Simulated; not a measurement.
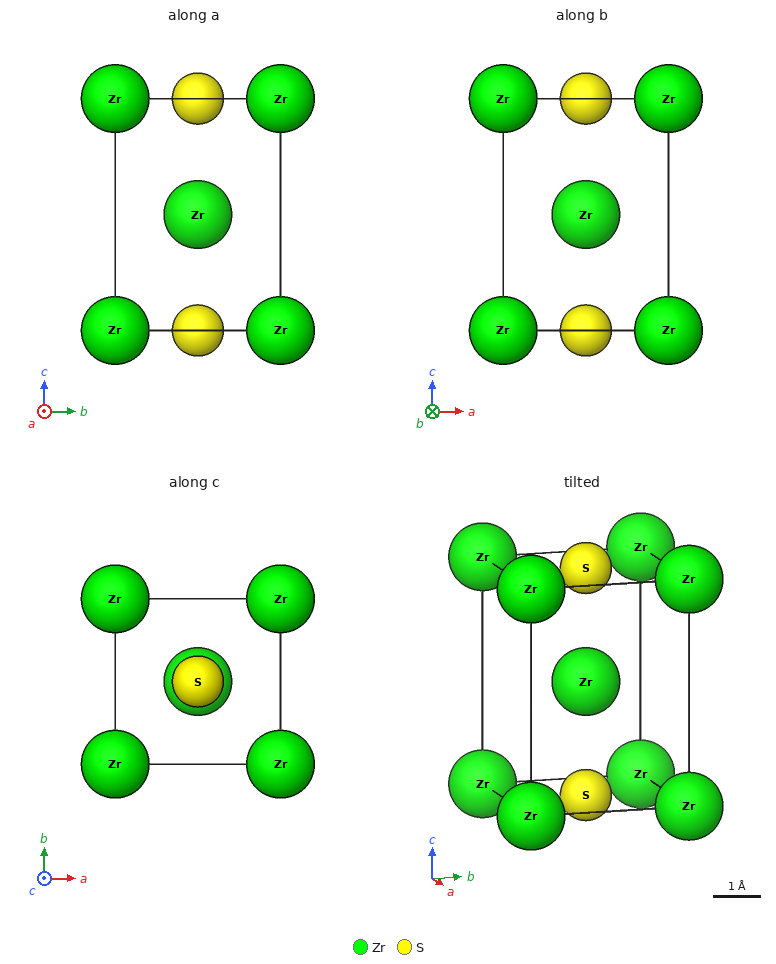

This spheres-only model is shown along the a axis, along the b axis, along the c axis and slightly off an axis. The parallelepiped is the conventional unit cell.

Lattice parameters: a = 3.560 Å, b = 3.560 Å, c = 4.995 Å, α = 90.00°, β = 90.00°, γ = 90.00°.

### Write down what is shown as a table of Wyckoff sites.

Space group P4/mmm (No. 123).
```tsv
atom	site	x	y	z
Zr	1d	0.5000	0.5000	0.5000
Zr	1a	0.0000	0.0000	0.0000
S	1c	0.5000	0.5000	0.0000
```

The model was built from a random cell made by a generator, so it need not be a real form of the compound. A relaxation with DFT PBE, scalar-relativistic, plane waves, PAW gave the geometry drawn.

Run time: a run of the PBE cell relaxation behind this (3 atoms in its input) took 46 s of wall time on one thread of Arm Neoverse V2, with a peak memory of 0.5 GiB. The host was shared, and the program was a development build.
